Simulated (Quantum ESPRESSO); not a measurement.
CoO: single-point calculation (part 2 of 2)

The same run, continued: CoO (P-6m2, 2 atoms in the cell); Kohn-Sham DFT of a periodic cell, LDA, DFT+U, GBRV 1.5 LDA, spin-polarised (Quantum ESPRESSO 7.5); cutoff 761.92 eV, 6×6×6 k-mesh, Gaussian smearing of 0.05 eV, collinear spins. The structure was built on a prototype by a generator; it need not be a known phase.

Geometry of the input (Å; fractional positions):
```
2.8563  0.0000  0.0000
-1.4281  2.4736  0.0000
0.0000  0.0000  2.7876
Co 0.0000  0.0000  0.0000
O  0.6667  0.3333  0.5000
```

**Log, continued**
```
     =================== HUBBARD OCCUPATIONS ===================
     ------------------------ ATOM    1 ------------------------
     Tr[ns(  1)] (up, down, total) =   3.50000  3.50000  7.00000
     Atomic magnetic moment for atom   1 =   0.00000
     SPIN  1
     eigenvalues:
       0.000  0.500  1.000  1.000  1.000
     eigenvectors (columns):
       0.000 -0.000 -0.985 -0.039 -0.168
      -0.124  0.992 -0.000  0.000  0.000
      -0.992 -0.124 -0.000 -0.000  0.000
       0.000 -0.000 -0.166 -0.062  0.984
      -0.000 -0.000 -0.049  0.997  0.054
     occupation matrix ns (before diag.):
       1.000  0.000  0.000 -0.000  0.000
       0.000  0.492 -0.062  0.000  0.000
       0.000 -0.062  0.008  0.000 -0.000
      -0.000  0.000  0.000  1.000  0.000
       0.000  0.000 -0.000  0.000  1.000
     SPIN  2
     eigenvalues:
       0.000  0.500  1.000  1.000  1.000
     eigenvectors (columns):
       0.000 -0.000 -0.985 -0.039 -0.168
      -0.124  0.992 -0.000  0.000  0.000
      -0.992 -0.124 -0.000 -0.000  0.000
       0.000 -0.000 -0.166 -0.062  0.984
      -0.000 -0.000 -0.049  0.997  0.054
     occupation matrix ns (before diag.):
       1.000  0.000  0.000 -0.000  0.000
       0.000  0.492 -0.062  0.000  0.000
       0.000 -0.062  0.008  0.000 -0.000
      -0.000  0.000  0.000  1.000  0.000
       0.000  0.000 -0.000  0.000  1.000

     Number of occupied Hubbard levels =    7.0000

     total energy              =    -325.98891753 Ry
     estimated scf accuracy    <       6.39218240 Ry

     total magnetization       =     0.00 Bohr mag/cell
     absolute magnetization    =     0.00 Bohr mag/cell

     iteration #  2     ecut=    56.00 Ry     beta= 0.70
     Davidson diagonalization with overlap
     ethr =  1.00E-02,  avg # of iterations =  2.8

     total energy              =    -327.67153140 Ry
     estimated scf accuracy    <      32.95708592 Ry

     total magnetization       =     0.00 Bohr mag/cell
     absolute magnetization    =     0.00 Bohr mag/cell

     iteration #  3     ecut=    56.00 Ry     beta= 0.70
     Davidson diagonalization with overlap
     ethr =  1.00E-02,  avg # of iterations =  2.0

     total energy              =    -330.20405621 Ry
     estimated scf accuracy    <       0.52521865 Ry

     total magnetization       =     0.00 Bohr mag/cell
     absolute magnetization    =     0.00 Bohr mag/cell

     iteration #  4     ecut=    56.00 Ry     beta= 0.70
     Davidson diagonalization with overlap
     ethr =  2.28E-03,  avg # of iterations =  1.0

     total energy              =    -330.20093952 Ry
     estimated scf accuracy    <       0.17219401 Ry

     total magnetization       =     0.00 Bohr mag/cell
     absolute magnetization    =     0.00 Bohr mag/cell

     iteration #  5     ecut=    56.00 Ry     beta= 0.70
     Davidson diagonalization with overlap
     ethr =  7.49E-04,  avg # of iterations =  1.1

     total energy              =    -330.19411543 Ry
     estimated scf accuracy    <       0.03802385 Ry

     total magnetization       =     0.00 Bohr mag/cell
     absolute magnetization    =     0.00 Bohr mag/cell

     iteration #  6     ecut=    56.00 Ry     beta= 0.70
     Davidson diagonalization with overlap
     ethr =  1.65E-04,  avg # of iterations =  1.2

     total energy              =    -330.19556875 Ry
     estimated scf accuracy    <       0.01227745 Ry

     total magnetization       =     0.00 Bohr mag/cell
     absolute magnetization    =     0.00 Bohr mag/cell

     iteration #  7     ecut=    56.00 Ry     beta= 0.70
     Davidson diagonalization with overlap
     ethr =  5.34E-05,  avg # of iterations =  1.3

     total energy              =    -330.19692255 Ry
     estimated scf accuracy    <       0.00016592 Ry

     total magnetization       =     0.00 Bohr mag/cell
     absolute magnetization    =     0.00 Bohr mag/cell

     iteration #  8     ecut=    56.00 Ry     beta= 0.70
     Davidson diagonalization with overlap
     ethr =  7.21E-07,  avg # of iterations =  3.6

     total energy              =    -330.19702813 Ry
     estimated scf accuracy    <       0.00012208 Ry

     total magnetization       =     0.00 Bohr mag/cell
     absolute magnetization    =     0.00 Bohr mag/cell

     iteration #  9     ecut=    56.00 Ry     beta= 0.70
     Davidson diagonalization with overlap
     ethr =  5.31E-07,  avg # of iterations =  1.0

     total energy              =    -330.19448632 Ry
     estimated scf accuracy    <       0.00009483 Ry

     total magnetization       =     0.00 Bohr mag/cell
     absolute magnetization    =     0.00 Bohr mag/cell

     iteration # 10     ecut=    56.00 Ry     beta= 0.70
     Davidson diagonalization with overlap
     ethr =  4.12E-07,  avg # of iterations =  2.0

     total energy              =    -330.19767111 Ry
     estimated scf accuracy    <       0.00008259 Ry

     total magnetization       =     0.00 Bohr mag/cell
     absolute magnetization    =     0.00 Bohr mag/cell

     iteration # 11     ecut=    56.00 Ry     beta= 0.70
     Davidson diagonalization with overlap
     ethr =  3.59E-07,  avg # of iterations =  1.0

     total energy              =    -330.19599291 Ry
     estimated scf accuracy    <       0.00012163 Ry

     total magnetization       =     0.00 Bohr mag/cell
     absolute magnetization    =     0.00 Bohr mag/cell

     iteration # 12     ecut=    56.00 Ry     beta= 0.70
     Davidson diagonalization with overlap
     ethr =  3.59E-07,  avg # of iterations =  2.0

     total energy              =    -330.19590480 Ry
     estimated scf accuracy    <       0.00023168 Ry

     total magnetization       =     0.00 Bohr mag/cell
     absolute magnetization    =     0.00 Bohr mag/cell

     iteration # 13     ecut=    56.00 Ry     beta= 0.70
     Davidson diagonalization with overlap
     ethr =  3.59E-07,  avg # of iterations =  2.0

     total energy              =    -330.19672126 Ry
     estimated scf accuracy    <       0.00010973 Ry

     total magnetization       =     0.00 Bohr mag/cell
     absolute magnetization    =     0.00 Bohr mag/cell

     iteration # 14     ecut=    56.00 Ry     beta= 0.70
     Davidson diagonalization with overlap
     ethr =  3.59E-07,  avg # of iterations =  2.0

     total energy              =    -330.19772706 Ry
     estimated scf accuracy    <       0.00001397 Ry

     total magnetization       =     0.00 Bohr mag/cell
     absolute magnetization    =     0.00 Bohr mag/cell

     iteration # 15     ecut=    56.00 Ry     beta= 0.70
     Davidson diagonalization with overlap
     ethr =  6.07E-08,  avg # of iterations =  2.0

     total energy              =    -330.19785523 Ry
     estimated scf accuracy    <       0.00000219 Ry

     total magnetization       =     0.00 Bohr mag/cell
     absolute magnetization    =     0.00 Bohr mag/cell

     iteration # 16     ecut=    56.00 Ry     beta= 0.70
     Davidson diagonalization with overlap
     ethr =  9.54E-09,  avg # of iterations =  2.0

     total energy              =    -330.19786692 Ry
     estimated scf accuracy    <       0.00000061 Ry

     total magnetization       =     0.00 Bohr mag/cell
     absolute magnetization    =     0.00 Bohr mag/cell

     iteration # 17     ecut=    56.00 Ry     beta= 0.70
     Davidson diagonalization with overlap
     ethr =  2.67E-09,  avg # of iterations =  2.0

     Magnetic moment per site  (integrated on atomic sphere of radius R)
     atom   1 (R=0.312)  charge= 14.7398  magn=  0.0000
     atom   2 (R=0.312)  charge=  5.7034  magn=  0.0000

     End of self-consistent calculation

     =================== HUBBARD OCCUPATIONS ===================
     ------------------------ ATOM    1 ------------------------
     Tr[ns(  1)] (up, down, total) =   3.74794  3.74794  7.49587
     Atomic magnetic moment for atom   1 =   0.00000
     SPIN  1
     eigenvalues:
       0.156  0.675  0.962  0.969  0.986
     eigenvectors (columns):
       0.000  0.000 -0.231  0.021 -0.973
       0.452 -0.892 -0.002 -0.001  0.000
       0.892  0.452  0.002 -0.001 -0.000
      -0.001 -0.001  0.516 -0.845 -0.141
      -0.000  0.002 -0.825 -0.535  0.184
     occupation matrix ns (before diag.):
       0.984  0.000 -0.000  0.003 -0.004
       0.000  0.569 -0.209  0.000  0.001
      -0.000 -0.209  0.262  0.001 -0.000
       0.003  0.000  0.001  0.968  0.003
      -0.004  0.001 -0.000  0.003  0.965
     SPIN  2
     eigenvalues:
       0.156  0.675  0.962  0.969  0.986
     eigenvectors (columns):
       0.000  0.000 -0.231  0.021 -0.973
       0.452 -0.892 -0.002 -0.001  0.000
       0.892  0.452  0.002 -0.001 -0.000
      -0.001 -0.001  0.516 -0.845 -0.141
      -0.000  0.002 -0.825 -0.535  0.184
     occupation matrix ns (before diag.):
       0.984  0.000 -0.000  0.003 -0.004
       0.000  0.569 -0.209  0.000  0.001
      -0.000 -0.209  0.262  0.001 -0.000
       0.003  0.000  0.001  0.968  0.003
      -0.004  0.001 -0.000  0.003  0.965

     Number of occupied Hubbard levels =    7.4959

     Number of k-points >= 100: set verbosity='high' to print the bands.

     the spin up/dw Fermi energies are    12.1458   12.1458 ev

!    total energy              =    -330.19786874 Ry
     estimated scf accuracy    <       0.00000025 Ry
     smearing contrib. (-TS)   =      -0.00025076 Ry
     internal energy E=F+TS    =    -330.19761798 Ry

     The total energy is F=E-TS. E is the sum of the following terms:
     one-electron contribution =    -187.22711003 Ry
     hartree contribution      =     106.56624668 Ry
     xc contribution           =     -39.27637218 Ry
     ewald contribution        =    -210.45058318 Ry
     Hubbard energy            =       0.19020074 Ry

     total magnetization       =     0.00 Bohr mag/cell
     absolute magnetization    =     0.00 Bohr mag/cell

     convergence has been achieved in  17 iterations

     Forces acting on atoms (cartesian axes, Ry/au):

     atom    1 type  1   force =     0.02697874   -0.01925972    0.00033379
     atom    2 type  2   force =    -0.02697874    0.01925972   -0.00033379

     Total force =     0.046881     Total SCF correction =     0.000273

=------------------------------------------------------------------------------=
   JOB DONE.
=------------------------------------------------------------------------------=
```

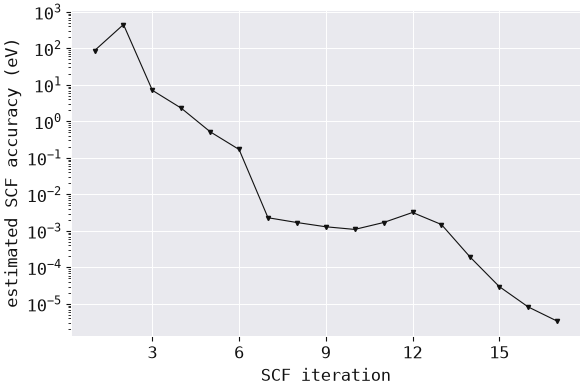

Figure 1. Convergence of the self-consistent field: estimated SCF accuracy against the iteration. The field takes 17 iterations in all.

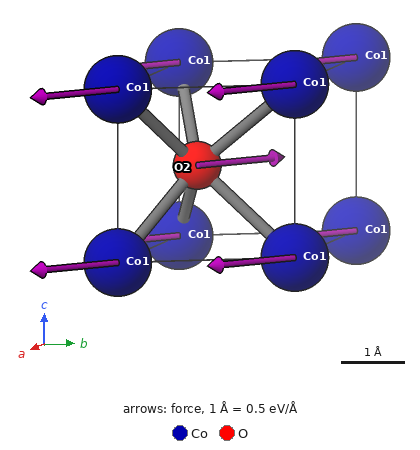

Figure 2. Forces on the atoms as pink arrows (ball-and-stick view of the cell of the calculation, seen slightly off an axis; atoms are numbered from 1 in the order of the input). The largest act on Co1 (0.85 eV/Å); O2 (0.85 eV/Å). The geometry is not a stationary point of this energy.

The LDA+U single point behind this (2 atoms in its input) took 45 s of wall time on 2 MPI ranks of Intel Xeon Platinum 8259CL (Skylake/Cascade Lake). The command was `OMP_NUM_THREADS=1 mpirun -n 2 pw.x -nk 2 -in pw.in > pw.out`. The host was shared with other jobs, which can slow a run.
